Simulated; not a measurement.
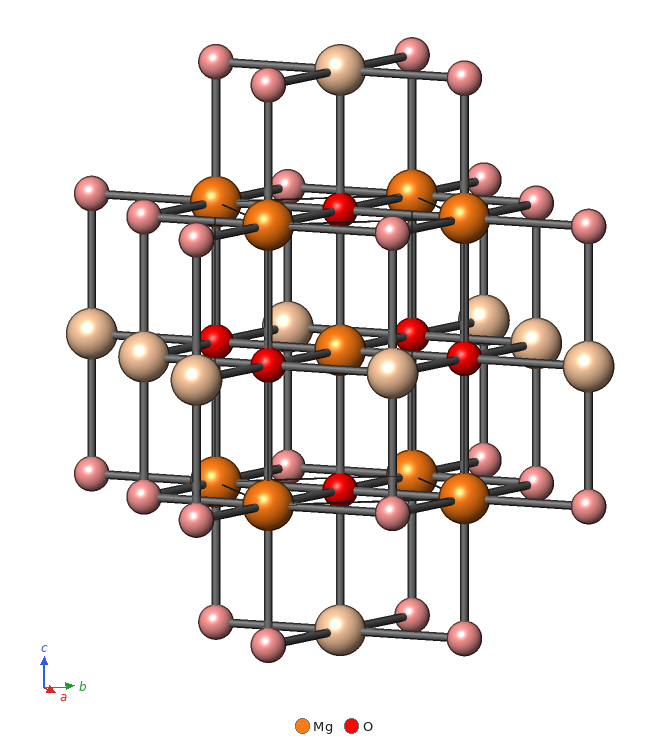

Structure drawing (ball-and-stick), viewed slightly off an axis. The edges of the conventional unit cell are marked. Atoms of adjacent cells appear where they bond to atoms in the box, in fainter colours.

MgO, space group Immm (No. 71), a = 2.915 Å, b = 3.031 Å, c = 4.204 Å, α = 90.00°, β = 90.00°, γ = 90.00°. It derives from a structure type filled with these elements by a generator (whether the compound takes this form wasn't checked). The cell was then strained or its atoms displaced on purpose. It went into a calculation with the program.

This one geometry was computed with an electronic-structure code (DFT, plane waves, PAW) at three levels of theory: r2SCAN, HSE06 and PBE. It was relaxed with r2SCAN and then strained.

> Which level gives the highest pressure at this volume, and what does that say about its equilibrium volume?

Highest: PBE (5.7 GPa), which points to the largest equilibrium volume. Lowest, with the smallest volume: r2SCAN (0.1 GPa) and HSE06 (-0.3 GPa). Levels within 0.5 GPa of each other can't be told apart.

> How does the band gap change with the level of theory?

PBE: a gap of 4.63 eV, direct; r2SCAN: a gap of 5.52 eV, direct; HSE06: a gap of 6.38 eV, direct.

> Collect the results in a table.

| level | cutoff (eV) | k-mesh of the run's cell | gap (eV) | pressure (GPa) |
| --- | --- | --- | --- | --- |
| r2SCAN | 500 | 10×10×10 | 5.52 | 0.1 |
| HSE06 | 420 | 8×8×8 | 6.38 | -0.3 |
| PBE | 420 | 10×10×10 | 4.63 | 5.7 |

Gaps are taken on the k-mesh, the band path or extra points of each run.

Wall time of the runs with 2 atoms in the input: PBE single point, 0.94 s; r2SCAN single point, 1.9 s; HSE06 single point, 16 s. They ran on 4 threads (processor not recorded). Each time covers all that its run computed. The program was a development build.
